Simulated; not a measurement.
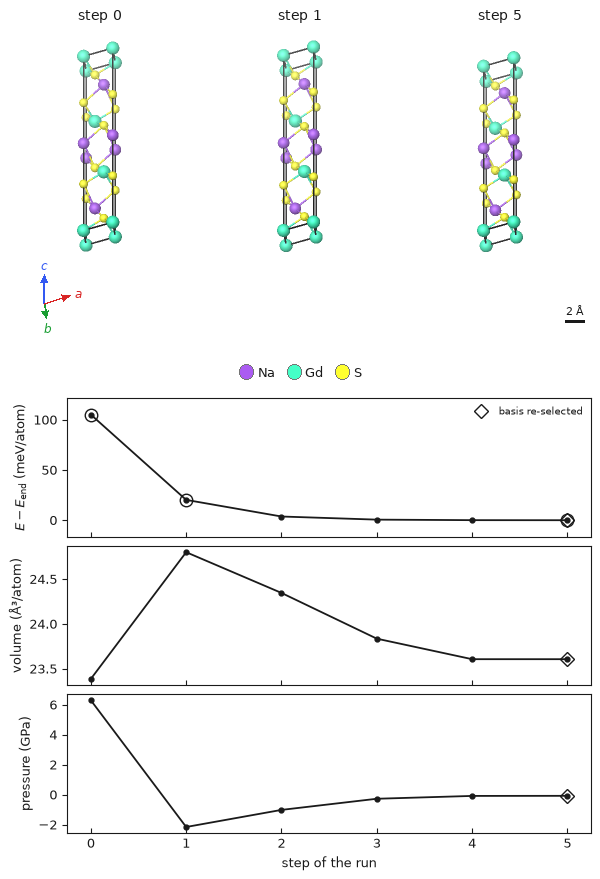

Frames of a relaxation of crystalline NaGdS₂ (a generated structure, set up in R-3m) (coarse preliminary run), marked on the history of the run. The picture is a ball-and-stick view of the conventional cell (3 times the calculation's cell), seen from a free direction. Lengths and directions refer to the drawn axes.

Theory: DFT PBE+U, scalar-relativistic, plane waves, PAW. Set-up: plane-wave cutoff 420 eV; k-point mesh 6 × 6 × 6; occupations gaussian; smearing width 0.1 eV; U Gd 4.0 eV; collinear spin; cell and atoms relaxed; force threshold 0.05 eV/Å; at most 80 steps.

**What happens along the run?**

Over 4 accepted moves (5 points after the start) the energy falls by 105 meV per atom. The largest force component goes from 1.7 to 0.0092 eV/Å. Pressure: 6.29 GPa at the start and −0.08 GPa at the end. At 1 point the geometry stayed and the basis and grid were re-selected for the new cell (energy shift of 0.1 meV per atom at most each time). The largest moves relative to the cell, 0.19 Å, are those of S atoms. Gd and Na stay in place. The drawn cell changes as follows: a = b 3.904 → 4.040 Å (+3.5 %), c 21.260 → 20.042 Å (−5.7 %); the volume changes by +0.9 %. Among the contacts that change: Na–S 3.099 → 2.954 Å, Gd–S 2.662 → 2.788 Å. Bond angles that change, for instance: Na–S–Na 78.1° → 86.3°, S–Na–S 101.9° → 93.7°, S–Na–S 78.1° → 86.3°. The space group stays R-3m (No. 166). Cost: 12 s on 8 threads of Arm Neoverse V2 (shared host), peak memory 0.67 GiB. From step 0 to 1: S atoms move most (0.19 Å), volume +6.0 %, energy −84.9 meV per atom. From step 1 to 5: volume −4.8 %, energy −20.2 meV per atom.
